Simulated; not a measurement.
Structure data:

```
CELL_PARAMETERS angstrom
3.82409 -0.01916 -0.00633
-0.01916 3.85272 0.00330
-0.00633 0.00330 3.80811
ATOMIC_POSITIONS crystal
Cu 0.00000 0.00000 0.00000
Cu 0.52716 0.51244 0.08084
Cu 0.57420 0.03243 0.60709
```

Q: Interpret the file: composition, symmetry and coordination.

A: The element is copper. The space group is P1: only translations remain. The cell holds three atoms.

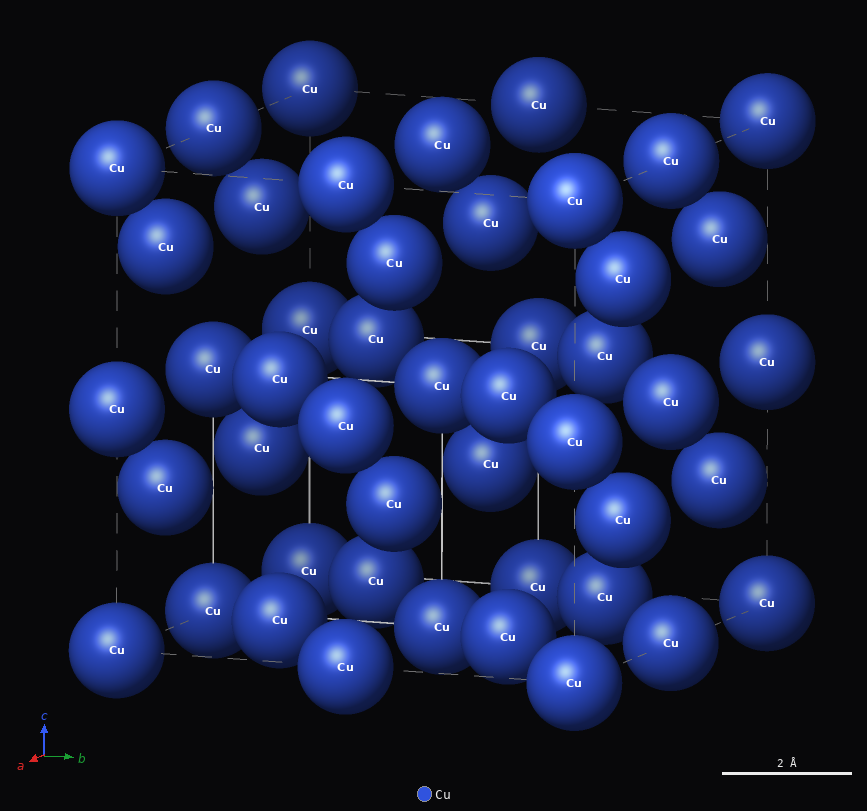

Structure drawing (spheres-only), viewed slightly off an axis. 2×2×2 cells are drawn; the solid outline is the simulation cell. Some atoms of the next cells are drawn as well.

About the cell: it is a known structure type with an atom taken out, added or moved, with the atoms shaken, and it is unrelaxed. An electronic-structure calculation with the program was run on it.

At this level of theory the cell isn't at rest (stretched, at -14 GPa and force components up to 1.2 eV/Å), so its distances can differ from those at equilibrium, the more so the softer the solid.

Time and hardware: the run behind this (3 atoms in its input) took 1.9 min on one thread (processor not recorded). The program was a development build.
